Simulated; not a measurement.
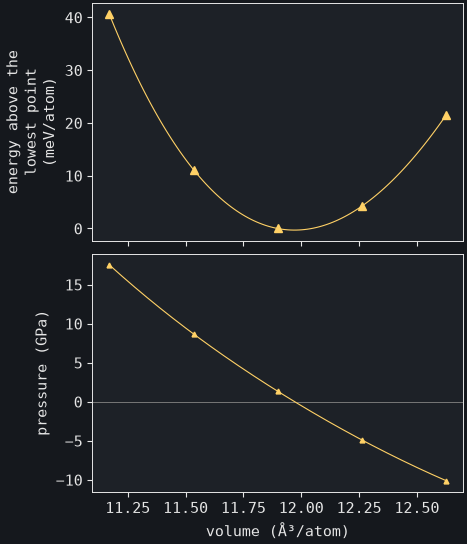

The plot gives the computed energy above the lowest point and pressure against volume for ZrO, space group Fm-3m (No. 225) (one of a set of cubic test structures, which need not be the stable phase).

Method: equation of state of a cubic crystal from periodic Kohn-Sham density functional theory without spin, third-order Birch-Murnaghan fit to the free energies; pressure corrected for the finite basis (development build). Level: r2SCAN.

```json
{"setting": "structure type", "value": "rock salt"}
{"setting": "atoms in cell", "value": "2"}
{"setting": "space group number", "value": "225"}
{"setting": "lattice centring", "value": "face-centred primitive"}
{"setting": "k mesh", "value": "13×13×13"}
{"setting": "occupation method", "value": "Fermi–Dirac"}
{"setting": "occupation width", "value": "0.1 eV"}
{"setting": "wave cutoff", "value": "700 eV"}
{"setting": "datasets", "value": "hard PAW"}
{"setting": "density tolerance", "value": "1e-09 eV"}
{"setting": "bands", "value": "13"}
{"setting": "density cutoff ratio", "value": "4"}
{"setting": "search for lower states", "value": "default"}
{"setting": "xc grid level", "value": "2"}
```

> How stiff is the solid, and where is its volume at rest?

A third-order Birch–Murnaghan fit gives V0 = 11.97 Å³/atom, B0 = 215 GPa and B′ = 4.6.

> What does the pressure do across the range?

It falls from 17.5 GPa at volume 11.17 Å³/atom to −10.1 GPa at 12.63 Å³/atom, and changes sign near 11.98 Å³/atom.

Limits of the calculation: cubic model structure, not the ambient form; pseudopotentials made with PBE, not this functional.

The computed values:

| volume (Å³/atom) | energy above the lowest point (meV/atom) | pressure (GPa) |
| --- | --- | --- |
| 11.17 | 40.6 | 17.5 |
| 11.53 | 11.1 | 8.7 |
| 11.90 | 0.0 | 1.3 |
| 12.26 | 4.3 | −4.9 |
| 12.63 | 21.6 | −10.1 |
